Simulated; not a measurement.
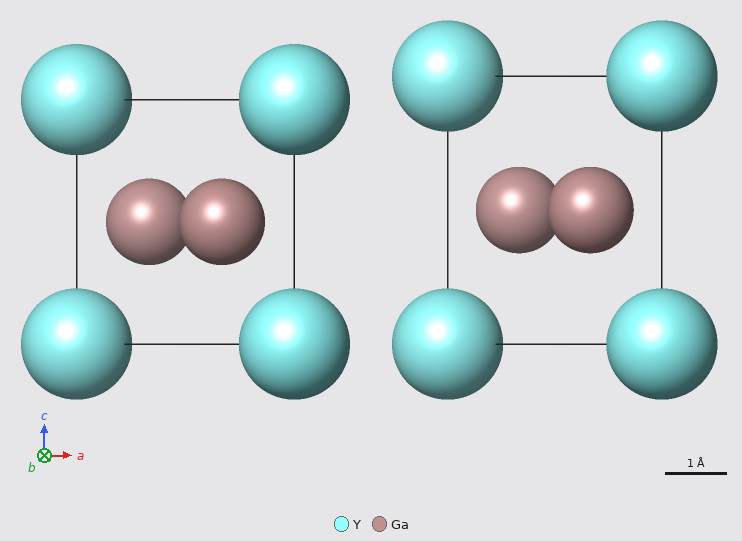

Two geometries of solid YGa₂ (built on the AlB2 type), drawn at one scale. One is the start of a relaxation, the other its converged end. The picture is a spheres-only view of the cell of the calculation, seen along the b axis.

Computed with DFT PBEsol, scalar-relativistic, plane waves, PAW. (plane-wave cutoff 420 eV; k-point mesh 10 × 10 × 8; occupations gaussian; smearing width 0.05 eV; no spin polarisation; cell and atoms relaxed; force threshold 0.01 eV/Å; at most 60 steps)

> Which one is relaxed?

The left one is the relaxed one. The energy falls by 61.7 meV per atom in 5 accepted moves (6 points after the start). All forces vanish by symmetry, so only the cell relaxes. Pressure: −2.14 GPa at the start and 0.00 GPa at the end. At 1 point the geometry stayed and the basis and grid were re-selected for the new cell (energy shift of 0.2 meV per atom at most each time). The atoms keep their places relative to the cell (all moves are under 0.005 Å). The drawn cell changes as follows: a = b 4.094 → 4.161 Å (+1.6 %), c 4.433 → 4.044 Å (−8.8 %); the volume changes by −5.8 %. Among the contacts that change: Ga–Y 3.241 → 3.140 Å, Ga–Ga 2.364 → 2.402 Å. The space group stays P6/mmm (No. 191). Cost: 8.9 s on 4 threads of Arm Neoverse V2, with other jobs on the host, peak memory 0.43 GiB.
